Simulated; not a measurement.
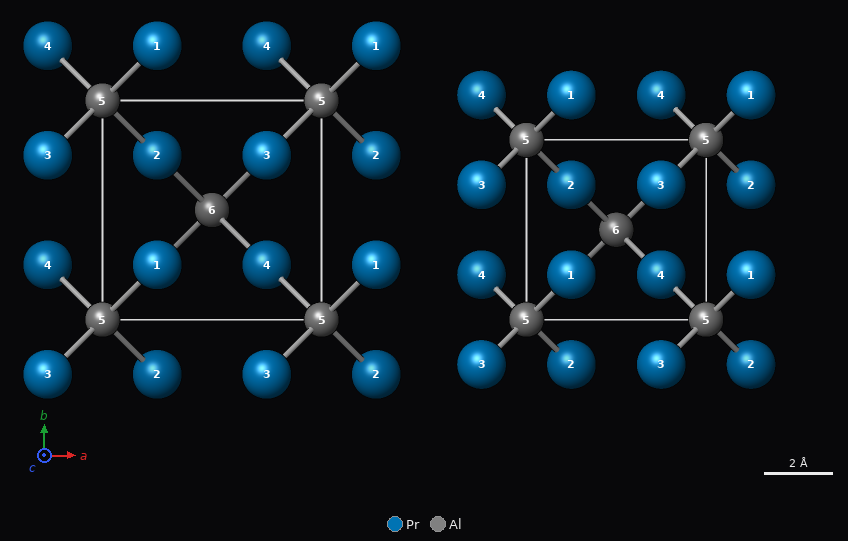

Two geometries of solid Pr₂Al (a generated structure, set up in Pn-3m) (coarse preliminary run), drawn at one scale. One is the start of a relaxation, the other its converged end. Style: ball-and-stick. Shown: the cell of the calculation, along the c axis.

Method: DFT PBE, scalar-relativistic, plane waves, PAW; 4f electrons in the core of a trivalent norm-conserving potential. (plane-wave cutoff 660 eV; k-point mesh 4 × 4 × 4; occupations gaussian; smearing width 0.1 eV; no spin polarisation; cell and atoms relaxed; force threshold 0.04 eV/Å; at most 70 steps)

### Which one is relaxed?

The left one is the relaxed one. Over 6 accepted moves (8 points after the start) the energy falls by 1660 meV per atom. All forces vanish by symmetry, so only the cell relaxes. Pressure: 39.88 GPa at the start and 0.36 GPa at the end. At 2 points the geometry stayed and the basis and grid were re-selected for the new cell (energy shift of 47.1 meV per atom at most each time). The atoms keep their places relative to the cell (all moves are under 0.005 Å). The volume changes by +81.3 %, with a = b = c 5.301 → 6.463 Å (+21.9 %). Among the contacts that change: Pr1–Al5 2.295 → 2.799 Å. The space group stays Pn-3m (No. 224).

Time and hardware: the PBE cell relaxation behind this (6 atoms in its input) took 3.7 min (wall time) on one thread of Intel Xeon at 2.5 GHz (Skylake/Cascade Lake), with a peak memory of 0.61 GiB. Launch command: `dft run input.yaml --threads 1 --pin off --max-ram 2560MiB --backend cpu --events-out ev --progress --plain --runs-dir out`. The host was shared with other jobs. The program was a development build.
